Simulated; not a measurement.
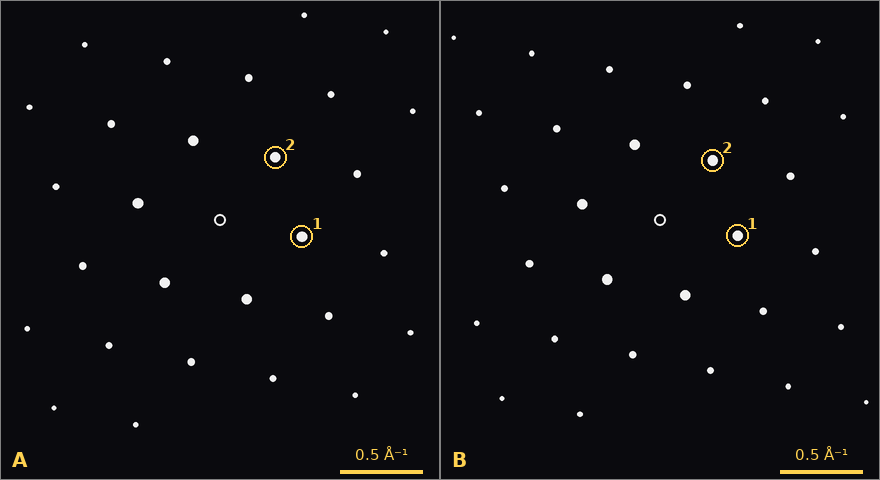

Kinematic electron diffraction patterns (120 kV, B = 0.5 Å², same scale) along [111] of the run's own cell, for the start and the end of one relaxation of MgI2 with the program, DFT PBE, scalar-relativistic, plane waves, PAW. k mesh 12×12×12. The start is a generated model structure, and the relaxation ends in the nearest stationary point of its symmetry, not necessarily the ground state. Spot 1 is -1 0 1 and spot 2 is 0 -1 1 in both.

Start structure:

```yaml
crystal:
  lattice:
    - [1.94821, 1.12480, 7.54317]
    - [-1.94821, 1.12480, 7.54317]
    - [0.00000, -2.24960, 7.54317]
  atoms:
    - { symbol: Mg, position: [0.00000, 0.00000, 0.00000] }
    - { symbol: I, position: [0.74840, 0.74840, 0.74840] }
    - { symbol: I, position: [0.58490, 0.58490, 0.58490] }
```

### Which pattern belongs to the start structure, and which to the relaxed one?

A is the start: its cell gives d(1) = 1.948 Å, d(2) = 1.948 Å and an angle of 60.0°. B is the relaxed structure, with d(1) = 2.051 Å (+5.3 %), d(2) = 2.051 Å (+5.3 %) and 60.0°.

### What did the relaxation do to the structure and the energy?

The volume changed by +19.2 % to 39.40 Å³ an atom; with the mean shift removed, the atoms moved by up to 0.14 Å relative to the cell; the space group stayed R3m (No. 160); the free energy fell by 49 meV an atom. Relaxed cell: a = 8.449 Å, b = 8.449 Å, c = 8.449 Å, α = 28.10°, β = 28.10°, γ = 28.10°.

Run time: the PBE cell relaxation behind this (3 atoms in its input) took 4 min on one thread of Intel Xeon 6975P-C (Granite Rapids), with a peak memory of 0.81 GiB. Launch command: `dft run input.yaml --threads 1 --pin off --max-ram 2560MiB --backend cpu --events-out ev --progress --plain --runs-dir out`. The host was shared, so the time is rough. The program was a development build.
